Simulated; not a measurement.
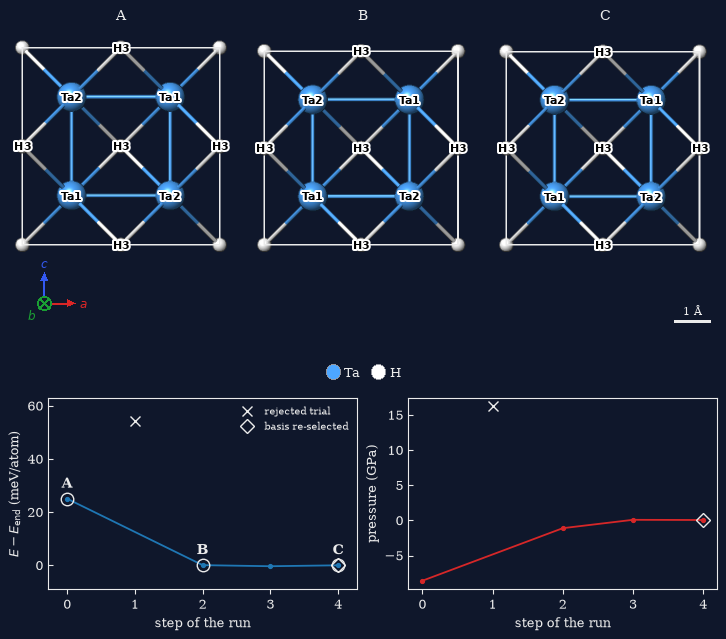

Frames of a relaxation of a crystal of Ta2H (a generated structure, set up in Fm-3m) (coarse preliminary run), marked on the history of the run. The picture is a ball-and-stick view of the conventional cell (4 times the calculation's cell), seen along the b axis. Lengths and directions refer to the drawn axes.

These are results of DFT PBE, scalar-relativistic, plane waves, PAW, not measurements.

Input file:
```yaml
crystal:
  lattice:
    - [0.0, 2.81547317, 2.81547317]
    - [2.81547317, 0.0, 2.81547317]
    - [2.81547317, 2.81547317, 0.0]
  atoms:
    - { symbol: Ta, position: [0.25, 0.25, 0.25] }
    - { symbol: Ta, position: [0.75, 0.75, 0.75] }
    - { symbol: H, position: [0.5, 0.5, 0.5] }
basis:
  ecutwfc: 420
kpoints:
  mp_grid: { grid: [6, 6, 6] }
hamiltonian:
  xc: pbe
scf:
  occupations: { method: gaussian, width: 0.1 }
  lower_state_search: "off"
output:
  forces: true
  stress: true
  eigenvalues: true
relax:
  adjacent_minimum: "off"
  f_tol: 0.04
  max_steps: 70
  cell: { stress_tol: 0.4 }
```

Launched with:
```bash
dft run input.yaml --threads 1 --pin off --max-ram 2560MiB --backend cpu --events-out ev --progress --plain --runs-dir out
```

Describe the path.

The atoms keep their places relative to the cell (all moves are under 0.005 Å). The volume changes by −6.0 %, with a = b = c 5.631 → 5.515 Å (−2.1 %). Some distances before and after: Ta1–Ta2 2.815 → 2.758 Å, Ta1–H3 2.438 → 2.388 Å. The space group stays Fm-3m (No. 225). The energy falls by 25.0 meV per atom in 2 accepted moves (4 points after the start). All forces vanish by symmetry, so only the cell relaxes. Pressure: −8.58 GPa at the start and 0.06 GPa at the end. The line search rejected the trial step at point 1 of the run, counted from 0. The SCF was repeated once at an unchanged geometry on a basis and grid sized afresh for the cell, which shifted the energy by 0.4 meV per atom at most. Energy changes below include the shifts from bases selected anew. From step 0 to 2: volume −5.3 %, energy −25.0 meV per atom. From step 2 to 4: volume −0.8 %, energy −0.1 meV per atom.

```tsv
step	E − E(0), meV/atom	pressure, GPa	volume, Å³/atom	note
0	0.00	-8.58	14.879	
1	29.25	16.21	12.807	rejected
2	-24.99	-1.11	14.090	
3	-25.39	0.08	13.980	
4	-25.04	0.06	13.980	same geometry, new basis
```

Timing: the PBE cell relaxation behind this (3 atoms in its input) took 5.4 s of wall time on one thread of Intel Xeon Platinum 8259CL (Skylake/Cascade Lake), with a peak memory of 0.36 GiB. The host was shared, and the program was a development build.
